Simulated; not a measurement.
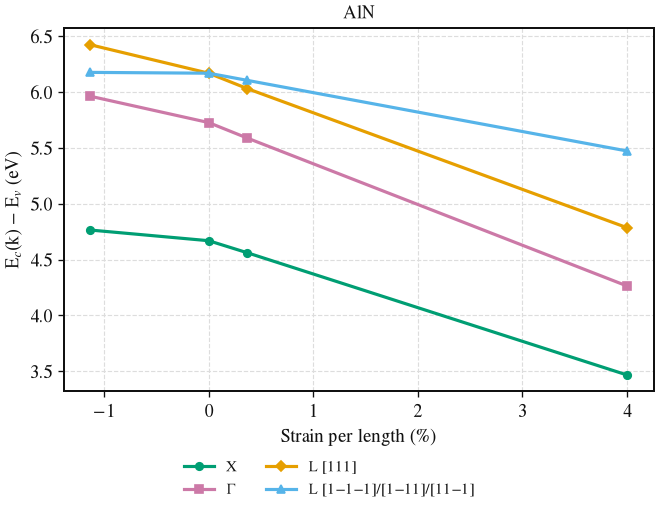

Lowest conduction level at each named k point, counted from the valence-band top at Γ.

System: rocksalt AlN, space group Fm-3m (No. 225), 2 atoms in the primitive cell, relaxed with r2SCAN; unstrained, cubic a = 4.038 Å. The cell is strained biaxially in the (111) plane; the length along [111] is relaxed again with r2SCAN. Points keep the names of the unstrained cell; those that the strain makes unlike carry their directions on the cubic axes x, y, z. Level of theory: PBE, built-in PAW set, no spin polarisation, no spin-orbit coupling, 10×10×10 k mesh, 420 eV cutoff, Fermi-Dirac smearing of 0.02 eV.

### How does the strain split the L points of the conduction band?

Unstrained, the L points are equivalent. At +4 % the lowest conduction level is 4.79 eV at L [111] and 5.47 eV at L [1−1−1]/[1−11]/[11−1] above the valence top, a splitting of 0.69 eV, or 172 meV for each 1 % of strain on average.

### Which of these conduction levels is lowest, and does that change?

The lowest is the one at X, over the whole range, so among these points the gap stays indirect.

The values:
```csv
strain,X (eV),Γ (eV),L [111] (eV),L [1−1−1]/[1−11]/[11−1] (eV)
−1.13 %,4.76,5.96,6.42,6.18
0 %,4.67,5.73,6.17,6.17
+0.37 %,4.56,5.59,6.03,6.10
+4 %,3.47,4.26,4.79,5.47
```

The strain splits the threefold valence top at Γ, and levels count from its highest part. LDA, GGA and most meta-GGA functionals understate gaps. The usual form of AlN is wurtzite.

Timing: 4 timed runs behind this (PBE single point; inputs of 2 atoms) took 0.46 to 1 s of wall time each, on 2 to 4 threads of Arm Neoverse V1 (where recorded). Launch command of the longest: `dft run input.yaml --threads 2 --pin off --max-ram 2211MiB --backend cpu --events-out ev --progress --plain --runs-dir out`. Some hosts were shared with other jobs. The program was a development build.
